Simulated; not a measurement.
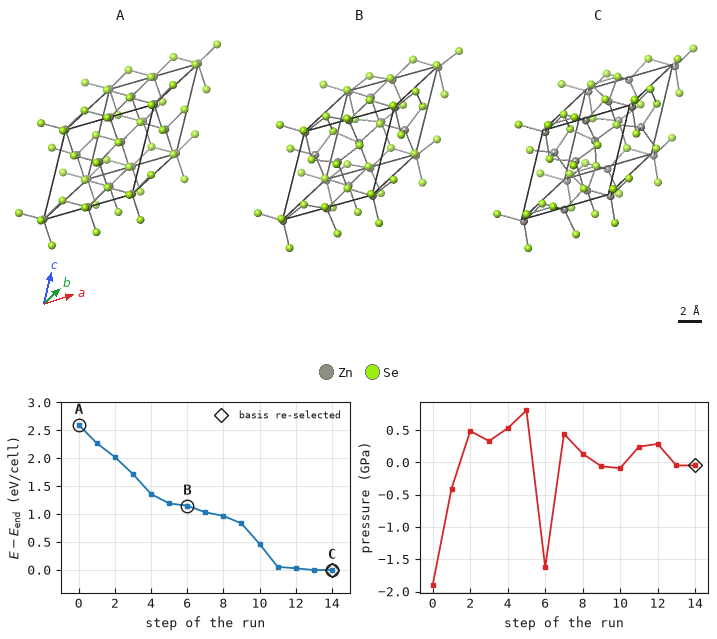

Frames of a relaxation of a crystal of Zn3Se4 (a generated structure, set up in P1) (coarse preliminary run), marked on the history of the run. The picture is a ball-and-stick view of the cell of the calculation, reduced to other axes, seen from a free direction. Lengths and directions refer to the drawn axes.

Case: 2 of 8 Zn atoms taken out at random.

Theory: DFT PBE, scalar-relativistic, plane waves, PAW. Set-up: plane-wave cutoff 420 eV; k-point mesh 2 × 2 × 2; occupations gaussian; smearing width 0.1 eV; mesh shifted by (0.5, 0.5, 0.5); no spin polarisation; cell and atoms relaxed; force threshold 0.04 eV/Å; at most 50 steps.

What happens along the run?

Answer. The largest moves relative to the cell, 0.88 Å, are those of Se atoms. By element the largest moves are Se 0.88 Å, Zn 0.44 Å. The drawn cell changes as follows: a 8.106 → 7.940 Å (−2.0 %), b 8.106 → 8.038 Å (−0.8 %), c 8.106 → 8.045 Å (−0.8 %), α 60.0° → 59.7°, β 60.0° → 60.2°, γ 60.0° → 60.2°; the volume changes by −3.5 %. Among the contacts that change: Se–Se 4.032 → 2.415 Å, Se–Se 4.052 → 2.440 Å, Se–Zn 2.437 → 2.607 Å, Se–Zn 2.454 → 2.578 Å. New near contacts form, among them: Se–Se (4.03 → 2.41 Å). Bond angles that change, for instance: Se–Zn–Se 110.0° → 56.3°, Zn–Se–Zn 109.6° → 88.1°, Se–Zn–Se 109.3° → 130.7°. The space group stays P1 (No. 1). After 13 accepted moves (14 points after the start) the energy has fallen by 2.599 eV per cell of the calculation. Largest force component: 0.45 eV/Å at the start, 0.038 eV/Å at the end. The pressure goes from −1.89 to −0.05 GPa. The SCF was repeated once at an unchanged geometry on a basis and grid sized afresh for the cell, which shifted the energy by 3.3 meV per cell of the calculation at most. Energy changes below include the shifts from bases selected anew. From step 0 to 6: Se atoms move most (0.74 Å), volume −2.3 %, energy −1.449 eV per cell of the calculation. From step 6 to 14: a Se atom moves most (0.83 Å), volume −1.2 %, energy −1.150 eV per cell of the calculation.

```json
{"step": "0", "E − E(0), meV/atom": "0.00", "largest force component, eV/Å": "0.4537", "pressure, GPa": "-1.89", "volume, Å³/atom": "26.902", "note": ""}
{"step": "1", "E − E(0), meV/atom": "-23.50", "largest force component, eV/Å": "0.2629", "pressure, GPa": "-0.41", "volume, Å³/atom": "25.255", "note": ""}
{"step": "2", "E − E(0), meV/atom": "-41.20", "largest force component, eV/Å": "0.3830", "pressure, GPa": "0.49", "volume, Å³/atom": "24.174", "note": ""}
{"step": "3", "E − E(0), meV/atom": "-63.02", "largest force component, eV/Å": "0.5588", "pressure, GPa": "0.33", "volume, Å³/atom": "24.057", "note": ""}
{"step": "4", "E − E(0), meV/atom": "-88.59", "largest force component, eV/Å": "0.5566", "pressure, GPa": "0.53", "volume, Å³/atom": "24.034", "note": ""}
{"step": "5", "E − E(0), meV/atom": "-100.60", "largest force component, eV/Å": "0.6790", "pressure, GPa": "0.81", "volume, Å³/atom": "24.407", "note": ""}
{"step": "6", "E − E(0), meV/atom": "-103.49", "largest force component, eV/Å": "0.3733", "pressure, GPa": "-1.63", "volume, Å³/atom": "26.281", "note": ""}
{"step": "7", "E − E(0), meV/atom": "-111.95", "largest force component, eV/Å": "0.1925", "pressure, GPa": "0.44", "volume, Å³/atom": "24.988", "note": ""}
{"step": "8", "E − E(0), meV/atom": "-116.50", "largest force component, eV/Å": "0.1969", "pressure, GPa": "0.14", "volume, Å³/atom": "25.475", "note": ""}
{"step": "9", "E − E(0), meV/atom": "-126.21", "largest force component, eV/Å": "0.3849", "pressure, GPa": "-0.06", "volume, Å³/atom": "25.703", "note": ""}
{"step": "10", "E − E(0), meV/atom": "-152.38", "largest force component, eV/Å": "0.8168", "pressure, GPa": "-0.09", "volume, Å³/atom": "25.758", "note": ""}
{"step": "11", "E − E(0), meV/atom": "-181.83", "largest force component, eV/Å": "0.3209", "pressure, GPa": "0.24", "volume, Å³/atom": "25.832", "note": ""}
{"step": "12", "E − E(0), meV/atom": "-183.54", "largest force component, eV/Å": "0.2793", "pressure, GPa": "0.29", "volume, Å³/atom": "25.775", "note": ""}
{"step": "13", "E − E(0), meV/atom": "-185.91", "largest force component, eV/Å": "0.0383", "pressure, GPa": "-0.05", "volume, Å³/atom": "25.963", "note": ""}
{"step": "14", "E − E(0), meV/atom": "-185.67", "largest force component, eV/Å": "0.0382", "pressure, GPa": "-0.05", "volume, Å³/atom": "25.963", "note": "same geometry, new basis"}
```

The PBE cell relaxation behind this (14 atoms in its input) needed 99 s (wall time) on 4 threads of Intel Xeon Platinum 8488C (Sapphire Rapids), with a peak memory of 1.2 GiB. Launch command: `dft run input.yaml --threads 4 --pin off --max-ram 9216MiB --backend cpu --events-out ev --progress --plain --runs-dir out`. The host was shared, so the time is rough. The program was a development build.
